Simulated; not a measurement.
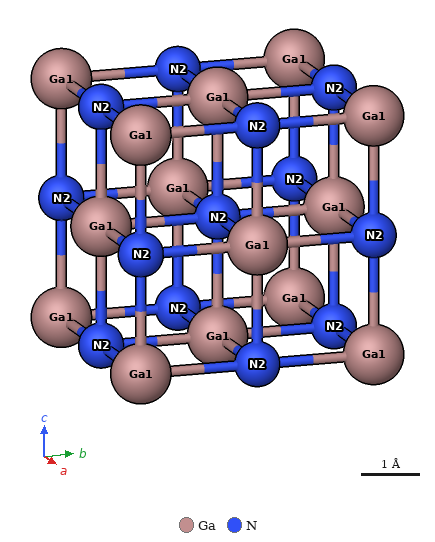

Figure 1. The structure (ball-and-stick view of the cell 4 times as large as that of the calculation, set on its symmetry axes, seen slightly off an axis; atoms are numbered from 1 in the order of the input). Near neighbours in the crystal (not all of them lie inside the picture): Ga has 6 N at 2.13 Å; N has 6 Ga at 2.13 Å.

# GaN: one change and its effect

System: GaN (Fm-3m, 2 atoms in the cell).
Method of run 1: DFT, PBE, all-electron LAPW, scalar-relativistic, no spin polarisation.

Text and figures count atoms from 1; the logs count them from 0 in places.

Input file, run 1:
```yaml
crystal:
  lattice:
    - [0.0, 2.1341217709, 2.1341217709]
    - [2.1341217709, 0.0, 2.1341217709]
    - [2.1341217709, 2.1341217709, 0.0]
  atoms:
    - { symbol: Ga, position: [0.0, 0.0, 0.0] }
    - { symbol: "N", position: [0.5, 0.5, 0.5] }
kpoints:
  mp_grid: { grid: [13, 13, 13] }
scf:
  occupations: { method: fermi_dirac, width: 0.15 }
hamiltonian:
  xc: pbe
  pseudopotentials: { kind: all_electron, lapw: { basis_error: 0.00025 } }
output:
  forces: true
  stress: true
  eigenvalues: true
```

Launched with:
```bash
dft run input.yaml --threads 1 --pin off --max-ram 2048MiB --backend cpu --events-out ev --progress --plain --runs-dir out
```

Hardware: 1 thread of Arm Neoverse V1, 24 GiB of memory available, shared host.

Output, shortened to warnings, some set-up lines, iterations and results (run 1):
```
Basis set: ecut = 404.68624331358285 eV, 339 PW (Γ), exchange–correlation at level 2
Symmetry: 48 space group operations
k-points: 84 of 2197
Initial density: superposition of atomic densities (chi_scale 0.1, normalization cell, long waves kept (reshape's long-wave potential 0.00 eV rms))
[...]
SCF iter   1: F=—  HF=-54391.695043 eV  |F-HF|=—  |Δ(HF+E_count)|=         —  Δρ=1.31e-1  dr2=3.90e0  ethr=1.39e-2  ⟨swp⟩=2.0  Hψ=9732  notcnv=0
SCF iter   2: F=—  HF=-54390.343710 eV  |F-HF|=—  |Δ(HF+E_count)|=    1.35e0  Δρ=4.56e-2  dr2=3.53e-1  ethr=1.26e-3  ⟨swp⟩=2.0  Hψ=7840  notcnv=0
SCF iter   3: F=—  HF=-54389.927646 eV  |F-HF|=—  |Δ(HF+E_count)|=   4.16e-1  Δρ=1.42e-2  dr2=3.76e-2  ethr=1.26e-3  ⟨swp⟩=2.9  Hψ=4732  notcnv=0
SCF iter   4: F=—  HF=-54389.924318 eV  |F-HF|=—  |Δ(HF+E_count)|=         —  Δρ=2.72e-3  dr2=1.26e-3  ethr=1.34e-4  ⟨swp⟩=2.0  Hψ=4249  notcnv=0
SCF iter   5: F=—  HF=-54389.921348 eV  |F-HF|=—  |Δ(HF+E_count)|=   2.97e-3  Δρ=6.21e-4  dr2=7.16e-5  ethr=4.49e-6  ⟨swp⟩=2.0  Hψ=4248  notcnv=0
SCF iter   6: F=—  HF=-54389.921288 eV  |F-HF|=—  |Δ(HF+E_count)|=   6.02e-5  Δρ=3.87e-4  dr2=2.83e-5  ethr=2.56e-7  ⟨swp⟩=2.0  Hψ=4248  notcnv=0
SCF iter   7: F=—  HF=-54389.921284 eV  |F-HF|=—  |Δ(HF+E_count)|=   3.62e-6  Δρ=1.03e-4  dr2=2.04e-6  ethr=1.01e-7  ⟨swp⟩=2.0  Hψ=4248  notcnv=0
SCF iter   8: F=-54389.921284 eV  HF=-54389.921284 eV  |F-HF|=9.60e-9  |Δ(HF+E_count)|=   2.84e-7  Δρ=1.35e-5  dr2=3.61e-8  ethr=7.29e-9  ⟨swp⟩=2.0  Hψ=4248  notcnv=0
SCF 1 converged in 8 iterations: F = -54389.921284 eV  dr2 = 3.61e-8
SCF converged after 8 iterations
Free energy (F): -54389.921284 eV
Harris-Foulkes:  -54389.921284 eV  (|F-HF|=9.60e-9)
Internal energy: -54389.917002 eV  (E = F + TS)
E sigma→0 (E₀):  -54389.919143 eV
Entropy (-TS):   -0.004282 eV (-2.141 meV/atom)
Fermi energy:    15.255566 eV
--- Per-component energies (eV) ---
  E_band       = -1374.230250
  E_kinetic    = 55425.577624
  E_xc         = -2248.880856
  E_electrostatic = -107566.613771  (all electrons and nuclei)
  E_smearing   = -0.004282  (= −TS)
  E_closure    = 0.000000  (closes the sum)
  E_atoms      = -54378.687074  (free atoms, spherical and without spin; not in F)
  Σ components = -54389.921284   (vs F -54389.921284, Δ=0.00e0)
  Basis errors (estimates in eV, not in F): energy 9.4e-5 per atom: plane waves 8.4e-5 (4.7e-5 summed), levels above the bands 5.4e-38, relativity 9.6e-9, radial functions 9.9e-6, core shells 9.5e-12; eigenvalues (radial functions only) 2.9e-6; not estimated: angular momenta, meshes, grids; target …
--- Forces (eV/Å), atoms counted from 1 ---
  atom   1  Ga     0.00000000    -0.00000000     0.00000000
  atom   2  N      0.00000000     0.00000000     0.00000000
  max |Σ_I F_I| component: 1.38e-30 eV/Å
--- Stress (GPa, compression-positive) ---
        0.206482       0.000000      -0.000000
        0.000000       0.206482       0.000000
       -0.000000       0.000000       0.206482
  P = ⅓ Tr σ = 0.2065 GPa (2.065 kbar)
```

The input of run 2 differs as follows (lines with − go, lines with + come):
```diff
-  occupations: { method: fermi_dirac, width: 0.15 }
+  occupations: { method: tetrahedron }
```

What does this change do to the results?

The energy of run 2 (smearing taken to zero) is 0.44 meV per atom lower, which measures how much it depends on this numerical setting. The pressure goes from 0.21 to 0.02 GPa. The number of SCF iterations is the same.

Output, shortened to warnings, some set-up lines, iterations and results (run 2):
```
Warning: output.forces, output.stress, relax.cell or npt_langevin: where a Kohn–Sham band that disperses or a degenerate level is filled in part under the method tetrahedron, the forces or the stress that this run publishes need not agree with its energy (scf.occupations.method in the input reference, under Limitations); prefer a smearing scheme for the forces or the stress
Basis set: ecut = 404.68624331358285 eV, 339 PW (Γ), exchange–correlation at level 2
Symmetry: 48 space group operations
k-points: 84 of 2197
Initial density: superposition of atomic densities (chi_scale 0.1, normalization cell, long waves kept (reshape's long-wave potential 0.00 eV rms))
[...]
SCF iter   1: F=—  HF=-54391.695042 eV  |F-HF|=—  |Δ(HF+E_count)|=         —  Δρ=1.31e-1  dr2=3.90e0  ethr=1.39e-2  ⟨swp⟩=2.0  Hψ=9732  notcnv=0
SCF iter   2: F=—  HF=-54390.336291 eV  |F-HF|=—  |Δ(HF+E_count)|=    1.36e0  Δρ=4.44e-2  dr2=3.30e-1  ethr=1.18e-3  ⟨swp⟩=2.0  Hψ=8094  notcnv=0
SCF iter   3: F=—  HF=-54389.925910 eV  |F-HF|=—  |Δ(HF+E_count)|=   4.10e-1  Δρ=1.37e-2  dr2=3.44e-2  ethr=1.18e-3  ⟨swp⟩=3.0  Hψ=4903  notcnv=0
SCF iter   4: F=—  HF=-54389.922914 eV  |F-HF|=—  |Δ(HF+E_count)|=         —  Δρ=2.98e-3  dr2=1.60e-3  ethr=1.23e-4  ⟨swp⟩=2.0  Hψ=4579  notcnv=0
SCF iter   5: F=—  HF=-54389.920074 eV  |F-HF|=—  |Δ(HF+E_count)|=   2.84e-3  Δρ=4.88e-4  dr2=3.81e-5  ethr=5.73e-6  ⟨swp⟩=2.0  Hψ=4578  notcnv=0
SCF iter   6: F=—  HF=-54389.920035 eV  |F-HF|=—  |Δ(HF+E_count)|=   3.86e-5  Δρ=2.83e-4  dr2=1.11e-5  ethr=1.36e-7  ⟨swp⟩=3.0  Hψ=4877  notcnv=0
SCF iter   7: F=—  HF=-54389.920033 eV  |F-HF|=—  |Δ(HF+E_count)|=   2.79e-6  Δρ=6.29e-5  dr2=6.00e-7  ethr=3.97e-8  ⟨swp⟩=2.9  Hψ=4704  notcnv=0
SCF iter   8: F=-54389.920033 eV  HF=-54389.920033 eV  |F-HF|=2.47e-9  |Δ(HF+E_count)|=   1.28e-7  Δρ=7.06e-6  dr2=7.95e-9  ethr=2.14e-9  ⟨swp⟩=2.8  Hψ=4683  notcnv=0
SCF 1 converged in 8 iterations: F = -54389.920033 eV  dr2 = 7.95e-9
SCF converged after 8 iterations
Stability not checked: this state was not tested for a lower state beside it, because cold or Methfessel-Paxton smearing, or corrected tetrahedra, fill the levels in a way that the test cannot read (fill_not_monotonic; see scf.lower_state_search)
Free energy (F): -54389.920033 eV
Harris-Foulkes:  -54389.920033 eV  (|F-HF|=2.47e-9)
Internal energy: -54389.920033 eV  (E = F + TS)
E sigma→0 (E₀):  -54389.920033 eV
Fermi energy:    14.726324 eV
--- Per-component energies (eV) ---
  E_band       = -1374.272809
  E_kinetic    = 55425.507581
  E_xc         = -2248.885122
  E_electrostatic = -107566.542491  (all electrons and nuclei)
  E_smearing   = -0.000000  (= −TS)
  E_closure    = 0.000000  (closes the sum)
  E_atoms      = -54378.687074  (free atoms, spherical and without spin; not in F)
  Σ components = -54389.920033   (vs F -54389.920033, Δ=0.00e0)
  Basis errors (estimates in eV, not in F): energy 9.4e-5 per atom: plane waves 8.4e-5 (4.7e-5 summed), levels above the bands 0.0e0, relativity 9.6e-9, radial functions 1.0e-5, core shells 9.5e-12; eigenvalues (radial functions only) 1.1e-5; not estimated: angular momenta, meshes, grids; target …
--- Forces (eV/Å), atoms counted from 1 ---
  atom   1  Ga     0.00000000    -0.00000000     0.00000000
  atom   2  N      0.00000000    -0.00000000     0.00000000
  max |Σ_I F_I| component: 2.01e-30 eV/Å
--- Stress (GPa, compression-positive) ---
        0.020032       0.000000       0.000000
        0.000000       0.020032       0.000000
        0.000000       0.000000       0.020032
  P = ⅓ Tr σ = 0.0200 GPa (0.200 kbar)
```

The two runs side by side:

| quantity | run 1 | run 2 |
| --- | --- | --- |
| outcome | converged | converged |
| free energy per atom (eV) | −27194.9606 | −27194.9600 |
| energy per atom, smearing taken to zero (eV) | −27194.9596 | −27194.9600 |
| pressure (GPa) | 0.21 | 0.02 |
| largest force (eV/Å) | 0.000 | 0.000 |
| SCF iterations | 8 | 8 |
| irreducible k-points | 84 | 84 |
| plane waves at Γ | 339 | 339 |
| gap on the mesh (eV) | – | 0.54 |
| wall time (shared host) | 17 s | 15 s |
